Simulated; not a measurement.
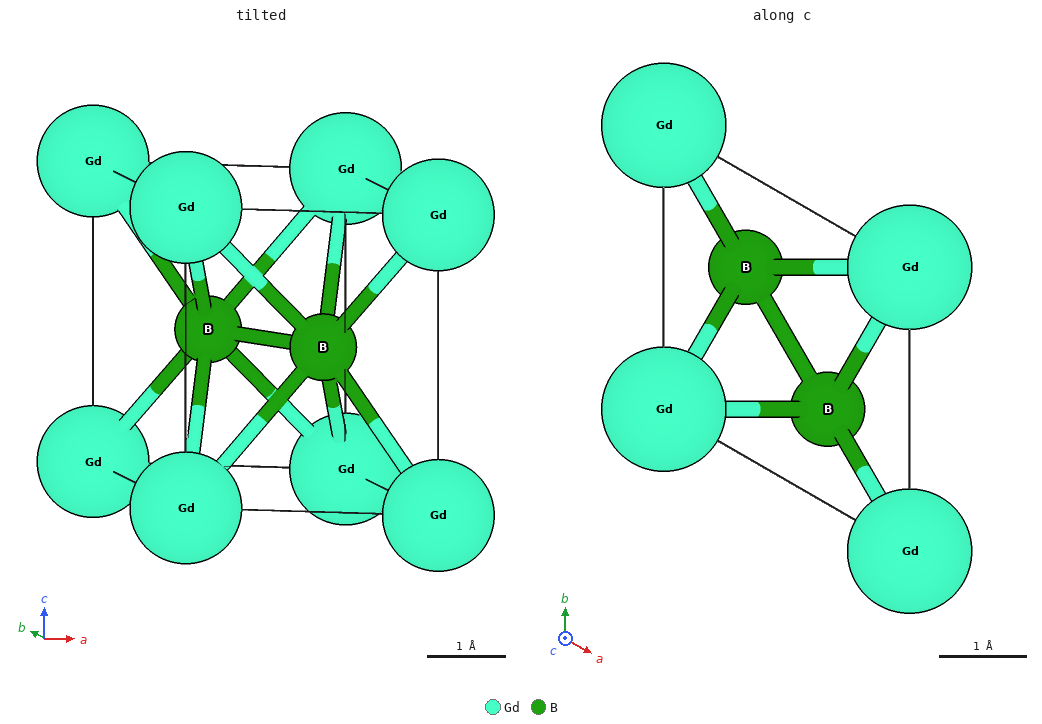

A ball-and-stick rendering, viewed slightly off an axis and along the c axis. The frame is the conventional unit cell; atoms at its boundary are shown with their periodic copies.

GdB$_{2}$, AlB₂ type, space group P6/mmm (No. 191), a = 3.295 Å, b = 3.295 Å, c = 3.951 Å, α = 90.00°, β = 90.00°, γ = 120.00°. The initial geometry was a structure type known for this compound. Earlier steps of the study may have refined or changed the cell and positions. An electronic-structure calculation with the program was run on it.

This one geometry was computed with an electronic-structure code (DFT, plane waves, PAW) at four levels of theory: PBE with spin-orbit coupling, PBEsol, r2SCAN and LDA.

### Which level gives the highest pressure at this volume, and what does that say about its equilibrium volume?

Highest: r2SCAN (0.7 GPa), which points to the largest equilibrium volume. Lowest, with the smallest volume: LDA (-8.3 GPa). Levels within 0.5 GPa of each other can't be told apart.

### How does the band gap change with the level of theory?

All levels give a metal.

### Collect the results in a table.

| level | cutoff (eV) | k-mesh of the run's cell | gap (eV) | pressure (GPa) | absolute moment (μB/atom) |
| --- | --- | --- | --- | --- | --- |
| PBE with spin-orbit coupling | 420 | 12×12×10 | metal | -0.2 | 2.41 |
| PBEsol | 420 | 12×12×10 | metal | -4.4 | 2.43 |
| r2SCAN | 500 | 12×12×10 | metal | 0.7 | 2.52 |
| LDA | 420 | 12×12×10 | metal | -8.3 | 2.41 |

Gaps are taken on the k-mesh, the band path or extra points of each run.

Wall time of the runs with 3 atoms in the input: PBEsol single point, 5.4 s; LDA single point, 5.9 s; r2SCAN single point, 18 s; PBE single point with spin-orbit coupling, 1.7 min. They ran on 2 threads of Intel Xeon Platinum 8259CL (Skylake/Cascade Lake). Launch command: `dft run input.yaml --threads 2 --pin off --max-ram 3072MiB --backend cpu --events-out ev --progress --plain --runs-dir out`. Each time covers all that its run computed. The hosts were shared, and the program was a development build.
